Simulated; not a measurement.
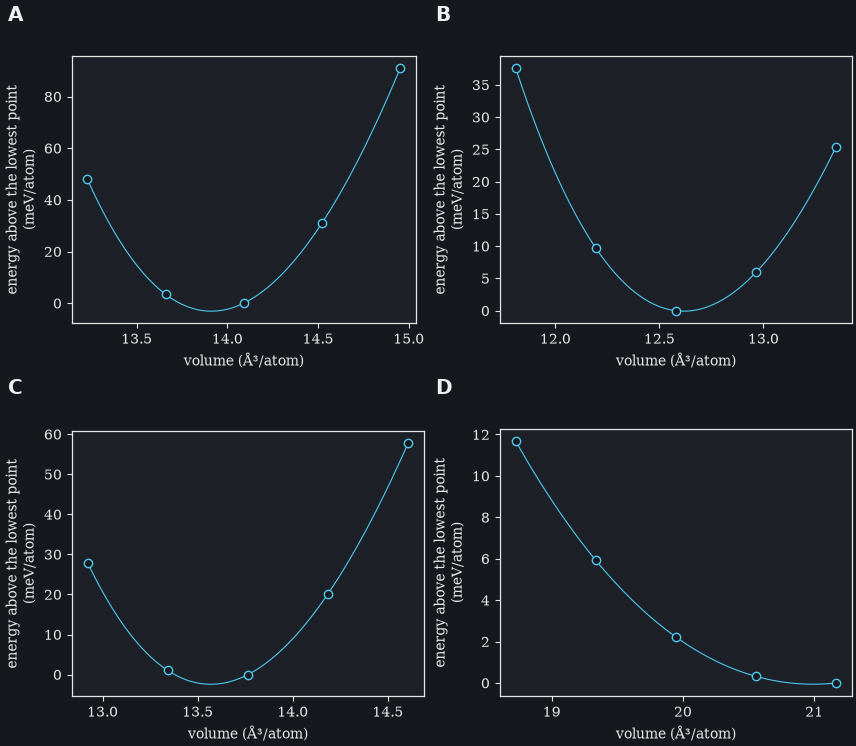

Each panel shows the energy above the lowest point against volume for one of these solids: Li, Im-3m (No. 229); Os, Fm-3m (No. 225); Rh, Fm-3m (No. 225); TiFe, Pm-3m (No. 221).

Calculation (development build): equation of state of a cubic crystal from periodic Kohn-Sham density functional theory without spin, third-order Birch-Murnaghan fit to the free energies; pressure corrected for the finite basis. Level: HSE06.

Q: Match the panels to the solids.

A: A is Os (energy above the lowest point from 0.0 meV/atom to 91.0 meV/atom, V0 13.91 Å³/atom, B0 443 GPa); B is TiFe (energy above the lowest point from 0.0 meV/atom to 37.6 meV/atom, V0 12.62 Å³/atom, B0 210 GPa); C is Rh (energy above the lowest point from 0.0 meV/atom to 57.8 meV/atom, V0 13.57 Å³/atom, B0 284 GPa); D is Li (energy above the lowest point from 0.0 meV/atom to 11.7 meV/atom, V0 20.99 Å³/atom, B0 13 GPa).

For Li, limits of the calculation: coarse k-mesh, values are not converged in k.

For Os, limits of the calculation: coarse k-mesh, values are not converged in k; cubic model structure, not the ambient form.

For Rh, limits of the calculation: coarse k-mesh, values are not converged in k; pseudopotentials made with PBE, not this functional.

For TiFe, limits of the calculation: coarse k-mesh, values are not converged in k; run without spin, though Fe often carries a moment.
